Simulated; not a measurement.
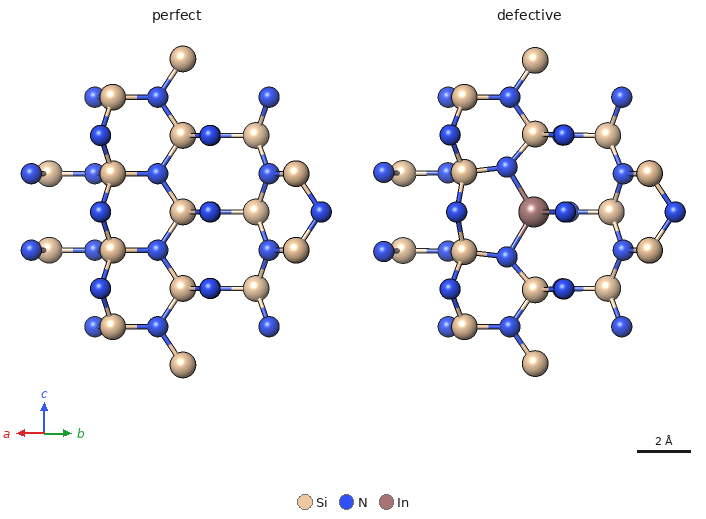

Left: perfect Si3N4. Right: the same region with one point defect, after relaxing the atoms in a supercell of 42 sites. The picture is a ball-and-stick view of the atoms within 6.0 Å of one point, in a slice 4.2 Å thick across the line of sight, seen along [110].

The calculation used DFT, PBEsol, PAW, plane waves. Settings: plane-wave cutoff 420 eV; k-point mesh 1 × 1 × 1; mesh shifted by (0.25, 0.25, 0.25); no spin polarisation. Fermi-Dirac smearing of 0.01 eV. A uniform background neutralises the charged cell. The axes drawn are those of the host's conventional cell.

> Which defect is it?

A silicon atom is replaced by indium.

The charge state of the cell is −1.

> How does the lattice respond?

In the host the Si atom has 4 N at 1.73 to 1.74 Å; the In atom ends with 4 N at 1.99 to 2.03 Å. Of the host's atoms, a nitrogen atom moves furthest from its site, by 0.32 Å. The In atom itself moves about 0.15 Å from where it was put, the exact value depending on how a shift of the host is counted.

Limits of the set-up: the periodic images lie only 7.6 Å apart, so the values are limited by the cell's size; the cell is charged, on a uniform background, and energies carry no finite-size correction.

Run time: the PBEsol relaxation behind this (42 atoms in its input) took 3.8 s (wall time) on one NVIDIA GB200 GPU, with 8 threads of Arm Neoverse V2. Command: `dft run in.yaml --threads 8 --pin off --max-ram 118750MiB --runs-dir r --events-out ev --progress --plain --backend cuda --devices 0, --max-vram 170GiB`. The machine was shared, so the time is rough. The program was a development build.
